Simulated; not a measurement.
## Si: a failed or faulty run and its cure

System: Si (Im-3m, 1 atom in the cell).
Method of run A: DFT, r2SCAN, plane waves, PAW, no spin polarisation.

The structure is a generated one, with these elements put on the sites of a known structure type; it need not be a known phase. Some settings of this run were made unusual or wrong on purpose. Text and figures count atoms from 1; the logs count them from 0 in places.

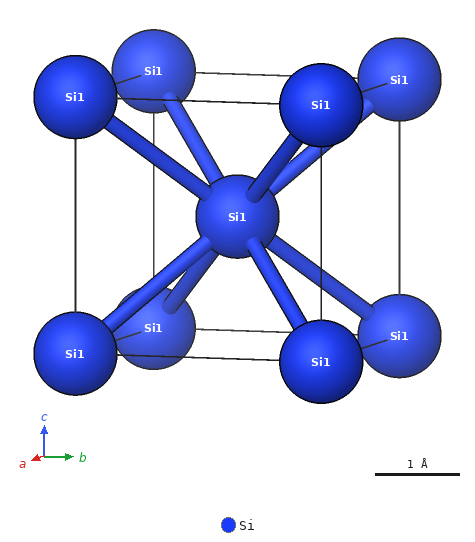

Fig. 1: The structure as given in the input (ball-and-stick view of the cell 2 times as large as that of the calculation, set on its symmetry axes, seen slightly off an axis; atoms are numbered from 1 in the order of the input). Near neighbours in the crystal (not all of them lie inside the picture): Si has 8 Si at 2.69 Å.

## Input, run A
```yaml
crystal:
  lattice:
    - [-1.553154, 1.553154, 1.553154]
    - [1.553154, -1.553154, 1.553154]
    - [1.553154, 1.553154, -1.553154]
  atoms:
    - { symbol: Si, position: [0.0, 0.0, 0.0] }
  symmetry: { tolerance: 0.0003 }
kpoints:
  mp_grid: { grid: [1, 1, 1], shift: [0, 0, 0] }
magnetization:
  spin_polarized: false
scf:
  occupations: { method: fermi_dirac }
  max_iter: 80
hamiltonian:
  pseudopotentials: { kind: paw }
  xc: r2scan
basis:
  ecutwfc: 500
output:
  forces: true
  stress: true
  eigenvalues: true
```

Launched with:
```bash
dft run input.yaml --threads 1 --pin off --max-ram 2560MiB --backend cpu --events-out ev --progress --plain --runs-dir out
```

Hardware: 1 thread of Intel Xeon (Granite Rapids), 64 GiB of memory available, shared host.

## Output, shortened to warnings, some set-up lines, iterations and results (run A)
```
Basis set: ecut = 500 eV, 381 PW (Γ), exchange–correlation on 80×80×80 points (64 copies of the dense FFT grid, shifted against one another)
Symmetry: 48 space group operations
k-points: 1
Initial density: superposition of atomic densities (neutral atoms: chi_scale 0, normalization atom), corrected by the library's trained network
[...]
SCF iter   1: F=—  HF=-621.369022 eV  |F-HF|=—  |Δ(HF+E_count)|=         —  Δρ=8.90e-2  dr2=9.58e-1  dr2_τ=8.59e-2  ethr=1.77e-3  ⟨swp⟩=5.0  Hψ=47  notcnv=0
SCF iter   2: F=—  HF=-621.687502 eV  |F-HF|=—  |Δ(HF+E_count)|=   3.18e-1  Δρ=4.28e-2  dr2=2.02e-1  dr2_τ=4.23e-3  ethr=1.77e-3  ⟨swp⟩=2.0  Hψ=20  notcnv=0
SCF iter   3: F=—  HF=-621.785729 eV  |F-HF|=—  |Δ(HF+E_count)|=   9.82e-2  Δρ=2.78e-3  dr2=3.85e-4  dr2_τ=6.63e-5  ethr=1.77e-3  ⟨swp⟩=2.0  Hψ=12  notcnv=0
SCF iter   4: F=—  HF=-621.786696 eV  |F-HF|=—  |Δ(HF+E_count)|=   9.67e-4  Δρ=2.81e-4  dr2=6.51e-6  dr2_τ=1.88e-6  ethr=9.63e-6  ⟨swp⟩=2.0  Hψ=10  notcnv=0
SCF iter   5: F=—  HF=-621.786700 eV  |F-HF|=—  |Δ(HF+E_count)|=   4.05e-6  Δρ=1.59e-5  dr2=5.22e-9  dr2_τ=7.09e-9  ethr=1.63e-7  ⟨swp⟩=3.0  Hψ=10  notcnv=0
SCF iter   6: F=-621.786700 eV  HF=-621.786700 eV  |F-HF|=1.38e-10  |Δ(HF+E_count)|=   5.38e-8  Δρ=5.90e-7  dr2=1.73e-11  dr2_τ=3.48e-11  ethr=1.31e-10  ⟨swp⟩=2.0  Hψ=20  …
SCF 1 converged in 6 iterations: F = -621.786700 eV  dr2 = 1.73e-11
SCF converged after 6 iterations
Free energy (F): -621.786700 eV
Harris-Foulkes:  -621.786700 eV  (|F-HF|=1.38e-10)
Internal energy: -621.404792 eV  (E = F + TS)
E sigma→0 (E₀):  -621.595746 eV
Entropy (-TS):   -0.381909 eV (-381.909 meV/atom)
Fermi energy:    22.198691 eV
--- Per-component energies (eV) ---
  E_band       = 36.854453
  E_kinetic    = 63.643925
  E_local      = -11.434455  (includes V_loc(G=0)·N_el)
  E_nonlocal   = 33.492117
  E_hartree    = 2.280548
  E_xc         = -53.776812
  E_vxc        = -52.648837  (∫ρ·V_xc dr)
  E_paw        = -520.573028  (= ΣΔE_a)
  E_vpaw       = -2.995500  (= ΣTr[D̂ρ^β])
  E_aug_tail   = 0.000005  (compensation charges beyond the density's cutoff)
  E_vtau       = 2.236100  (kinetic-family band-sum trace: ∫τ·v_τ [+ j·A + Jᵃ·Aᵃ] dr)
  E_ewald      = -134.960658
  E_core_change = -0.076433  (= ΣΔE_core)
  E_smearing   = -0.381909  (= −TS)
  E_closure    = 0.000000  (closes the sum)
  Σ components = -621.786700   (vs F -621.786700, Δ=0.00e0)
--- Forces (eV/Å), atoms counted from 1 ---
  atom   1  Si     0.00000000     0.00000000     0.00000000
  max |Σ_I F_I| component: 1.86e-24 eV/Å
--- Stress (GPa, compression-positive) ---
      229.704661       0.000000       0.000000
        0.000000     229.704661       0.000000
        0.000000       0.000000     229.704661
  P = ⅓ Tr σ = 229.7047 GPa (2297.047 kbar)
```

What went wrong, and how is the input to be mended?

This input holds a deliberate fault: one k-point for a small cell (`kpoints.mp_grid.grid`). One point cannot sample the zone of a small cell. The program still converged; that alone doesn't make its numbers results for the intended system.

A run of the same system that converges differs from this input as follows (lines with − go, lines with + come):
```diff
-  mp_grid: { grid: [1, 1, 1], shift: [0, 0, 0] }
+  mp_grid: { grid: [8, 8, 8], shift: [0, 0, 0] }
-  max_iter: 80
```

## Output, shortened to warnings, some set-up lines, iterations and results (run B)
```
Basis set: ecut = 500 eV, 381 PW (Γ), exchange–correlation on 80×80×80 points (64 copies of the dense FFT grid, shifted against one another)
Symmetry: 48 space group operations
k-points: 29 of 512
Initial density: superposition of atomic densities (neutral atoms: chi_scale 0, normalization atom), corrected by the library's trained network
[...]
SCF iter   1: F=—  HF=-638.330706 eV  |F-HF|=—  |Δ(HF+E_count)|=         —  Δρ=5.26e-3  dr2=4.12e-3  dr2_τ=2.91e-3  ethr=1.77e-3  ⟨swp⟩=5.3  Hψ=1685  notcnv=0
SCF iter   2: F=—  HF=-638.336706 eV  |F-HF|=—  |Δ(HF+E_count)|=   6.00e-3  Δρ=2.81e-3  dr2=1.15e-3  dr2_τ=1.97e-6  ethr=1.03e-4  ⟨swp⟩=2.8  Hψ=555  notcnv=0  defer=5
SCF iter   3: F=—  HF=-638.336590 eV  |F-HF|=—  |Δ(HF+E_count)|=   1.16e-4  Δρ=3.37e-4  dr2=1.61e-5  dr2_τ=6.20e-7  ethr=2.88e-5  ⟨swp⟩=1.0  Hψ=169  notcnv=0  defer=5
SCF iter   4: F=—  HF=-638.336598 eV  |F-HF|=—  |Δ(HF+E_count)|=   8.16e-6  Δρ=5.53e-5  dr2=2.45e-7  dr2_τ=9.11e-9  ethr=4.03e-7  ⟨swp⟩=2.0  Hψ=226  notcnv=0  defer=5
SCF iter   5: F=-638.336598 eV  HF=-638.336598 eV  |F-HF|=3.78e-8  |Δ(HF+E_count)|=   6.19e-7  Δρ=1.63e-5  dr2=2.40e-8  dr2_τ=7.24e-10  ethr=6.12e-9  ⟨swp⟩=2.0  Hψ=227  …
SCF iter   6: F=-638.336598 eV  HF=-638.336598 eV  |F-HF|=1.77e-10  |Δ(HF+E_count)|=   4.49e-8  Δρ=1.13e-6  dr2=1.01e-10  dr2_τ=2.73e-12  ethr=6.00e-10  ⟨swp⟩=2.5  Hψ=605  …
SCF 1 converged in 6 iterations: F = -638.336598 eV  dr2 = 1.01e-10
SCF converged after 6 iterations
Free energy (F): -638.336598 eV
Harris-Foulkes:  -638.336598 eV  (|F-HF|=1.77e-10)
Internal energy: -638.308041 eV  (E = F + TS)
E sigma→0 (E₀):  -638.322320 eV
Entropy (-TS):   -0.028557 eV (-28.557 meV/atom)
Fermi energy:    10.235546 eV
--- Per-component energies (eV) ---
  E_band       = 17.430334
  E_kinetic    = 40.254840
  E_local      = 2.449407  (includes V_loc(G=0)·N_el)
  E_nonlocal   = 24.194827
  E_hartree    = 0.404665
  E_xc         = -51.746870
  E_vxc        = -50.730290  (∫ρ·V_xc dr)
  E_paw        = -518.827823  (= ΣΔE_a)
  E_vpaw       = -1.842001  (= ΣTr[D̂ρ^β])
  E_aug_tail   = 0.000005  (compensation charges beyond the density's cutoff)
  E_vtau       = 2.294214  (kinetic-family band-sum trace: ∫τ·v_τ [+ j·A + Jᵃ·Aᵃ] dr)
  E_ewald      = -134.960658
  E_core_change = -0.076433  (= ΣΔE_core)
  E_smearing   = -0.028557  (= −TS)
  E_closure    = -0.000000  (closes the sum)
  Σ components = -638.336598   (vs F -638.336598, Δ=0.00e0)
--- Forces (eV/Å), atoms counted from 1 ---
  atom   1  Si    -0.00000000    -0.00000000    -0.00000000
  max |Σ_I F_I| component: 2.38e-33 eV/Å
--- Stress (GPa, compression-positive) ---
       -5.116938       0.000000       0.000000
       -0.000000      -5.116938      -0.000000
        0.000000      -0.000000      -5.116938
  P = ⅓ Tr σ = -5.1169 GPa (-51.169 kbar)
```

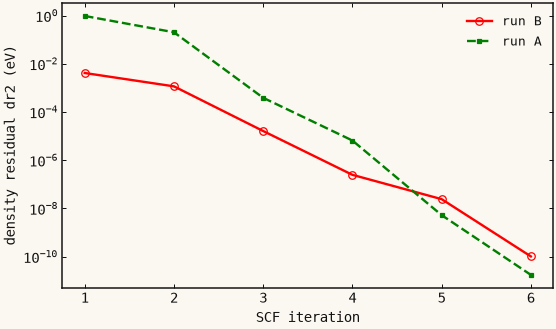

Fig. 2: Convergence of the two runs: density residual dr2 against the SCF iteration. Run B takes 6 iterations in all, and run A takes 6.

## The two runs side by side

| quantity | run A | run B |
| --- | --- | --- |
| outcome | converged | converged |
| free energy per atom (eV) | −621.7867 | −638.3366 |
| energy per atom, smearing taken to zero (eV) | −621.5957 | −638.3223 |
| pressure (GPa) | 229.70 | −5.12 |
| largest force (eV/Å) | 0.000 | 0.000 |
| SCF iterations | 6 | 6 |
| irreducible k-points | 1 | 29 |
| plane waves at Γ | 381 | 381 |

The free energy of run B is 16549.9 meV per atom lower, which comes mainly from the change of mesh; a solver setting shouldn't move a converged energy. The pressure goes from 229.70 to −5.12 GPa. The number of SCF iterations is the same. The irreducible k-points go from 1 to 29.

Notes on run B: The cell is under a tension of 5.1 GPa at this level, so it is not at its volume of zero pressure.

Cost: of two timed runs behind this, the shorter took 0.29 s of wall time and the longer 0.45 s, on one thread of Intel Xeon 6975P-C (Granite Rapids). The machines were shared, so the times are rough. The program was a development build.
